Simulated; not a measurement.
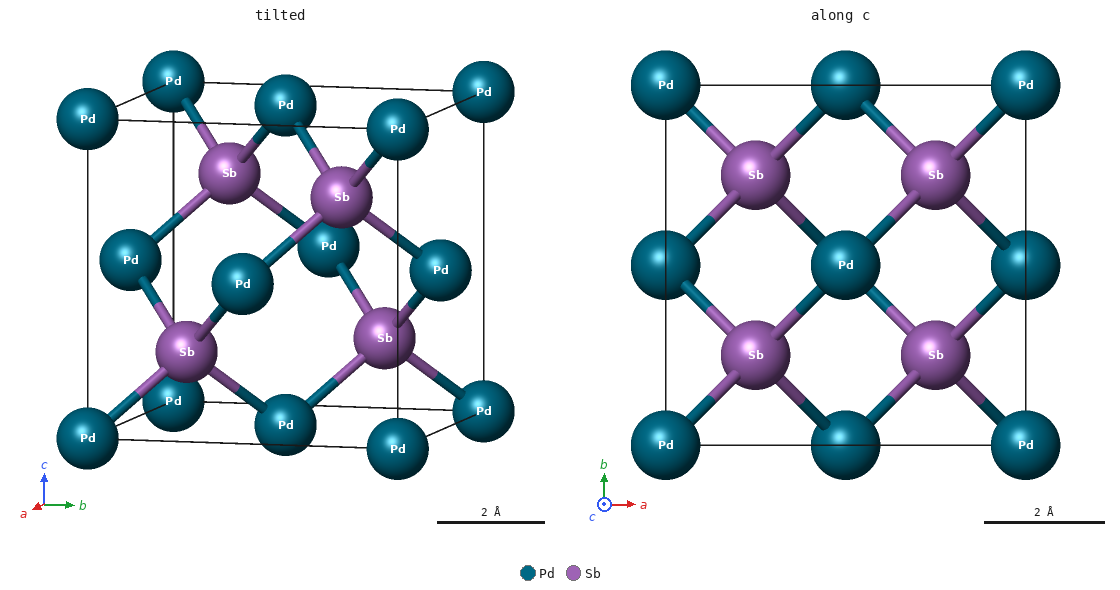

Shown here is a ball-and-stick view of the crystal, taken slightly off an axis and along the c axis. The box is the conventional unit cell; atoms on or close to its faces, edges and corners are drawn wherever they repeat.

SbPd, zinc blende (sphalerite type), space group F-43m (No. 216), a = 6.017 Å, b = 6.017 Å, c = 6.017 Å, α = 90.00°, β = 90.00°, γ = 90.00°. Origin of the cell: a structure type filled with these elements by a generator (whether the compound takes this form wasn't checked). Earlier steps of the study, as a rule a relaxation of our own, may have changed the cell and positions, so they can lie some per cent off the listed ones. A calculation with the program used it as input.

This one geometry was computed with an electronic-structure code (DFT, plane waves, PAW) at five levels of theory: PBE, r2SCAN, PBE with spin-orbit coupling, PBEsol and LDA.

Which level gives the highest pressure at this volume, and what does that say about its equilibrium volume?

Highest: PBE (0.0 GPa) and PBE with spin-orbit coupling (0.0 GPa), which points to the largest equilibrium volume. Lowest, with the smallest volume: LDA (-5.6 GPa). Levels within 0.5 GPa of each other can't be told apart.

How does the band gap change with the level of theory?

All levels give a metal.

Collect the results in a table.

| level | cutoff (eV) | k-mesh of the run's cell | gap (eV) | pressure (GPa) |
| --- | --- | --- | --- | --- |
| PBE | 420 | 12×12×12 | metal | 0.0 |
| r2SCAN | 500 | 12×12×12 | metal | -2.1 |
| PBE with spin-orbit coupling | 420 | 12×12×12 | metal | 0.0 |
| PBEsol | 420 | 12×12×12 | metal | -3.5 |
| LDA | 420 | 12×12×12 | metal | -5.6 |

Gaps are taken on the k-mesh or band path of each run.

Wall-clock times with 2 atoms in the input: PBEsol single point, 4.4 s; LDA single point, 4.9 s; r2SCAN single point, 13 s; PBE single point, 27 s; PBE single point with spin-orbit coupling, 29 s. They ran on 2 threads of Arm Neoverse V1. Launch command: `dft run input.yaml --threads 2 --pin off --max-ram 2662MiB --backend cpu --events-out ev --progress --plain --runs-dir out`. This isn't a like-for-like benchmark. The hosts were shared with other jobs. The program was a development build.
